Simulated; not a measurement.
Ir

The calculation's input:

```
crystal:
  lattice:
    - [0.0, 2.7850764244, 2.7850764244]
    - [2.7850764244, 0.0, 2.7850764244]
    - [2.7850764244, 2.7850764244, 0.0]
  atoms:
    - { symbol: Ir, position: [0.125, 0.125, 0.125] }
    - { symbol: Ir, position: [0.875, 0.875, 0.875] }
hamiltonian:
  xc: pbe
  pseudopotentials:
    kind: paw
    paw:
      Ir: "pseudopotentials/Ir.paw"
basis:
  ecutwfc: 420
  fft_grid_basis: typed
kpoints:
  mp_grid: { grid: [11, 11, 11], shift: [0, 0, 0] }
magnetization:
  spin_polarized: false
scf:
  occupations: { method: fermi_dirac, width: 0.1 }
  lower_state_search: "off"
output:
  stress: true
  write_density: true
  write_potential: true
  elf: true
  volumetric_format: npy
```

Run with:

```sh
dft run input.yaml --threads 1 --pin off --max-ram 3584MiB --backend cpu --events-out ev --progress --plain --runs-dir out
```

Below, planes, directions and counts refer to the conventional cell (a = 5.57 Å, b = 5.57 Å, c = 5.57 Å, α = 90.00°, β = 90.00°, γ = 90.00°).

Space group Fd-3m; set up as Ir, diamond; a generated structure, not necessarily the stable one; a base cell at its own volume; computed without spin polarisation.

Theory: DFT, PBE, plane waves (420 eV) with PAW, scalar-relativistic.

### Predict the valence pseudo-density and electron localisation function between the atoms.

Ir–Ir (2.41 Å): ρ at the midpoint is about 0.81 e/Å³; the ELF is about 0.40 at the midpoint.

### Does the calculation give a band gap?

It is metallic or semimetallic at this level of theory: no gap opens.

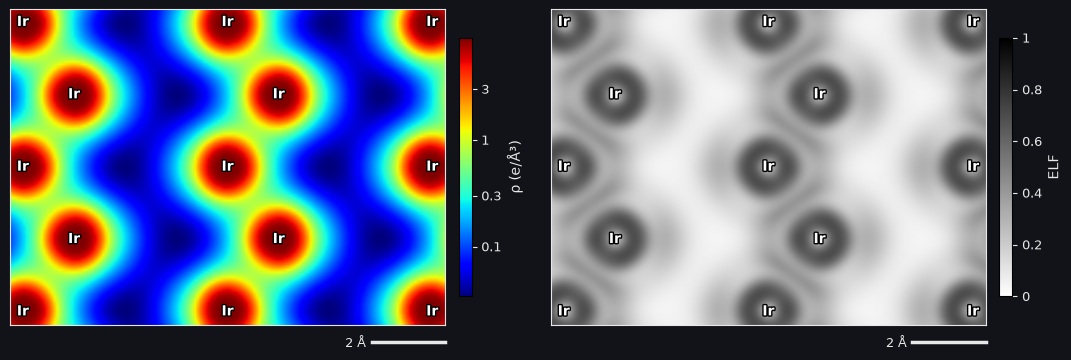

Computed valence pseudo-density and electron localisation function on the (110) plane of the conventional cell, in this order. 

The density is the valence pseudo-density of a PAW calculation; it isn't the true density close to the nuclei.

The PBE equation of state behind this (2 atoms in its input) took 4.5 s on one thread of Intel Xeon Platinum 8259CL (Skylake/Cascade Lake). The host was shared, and the program was a development build.
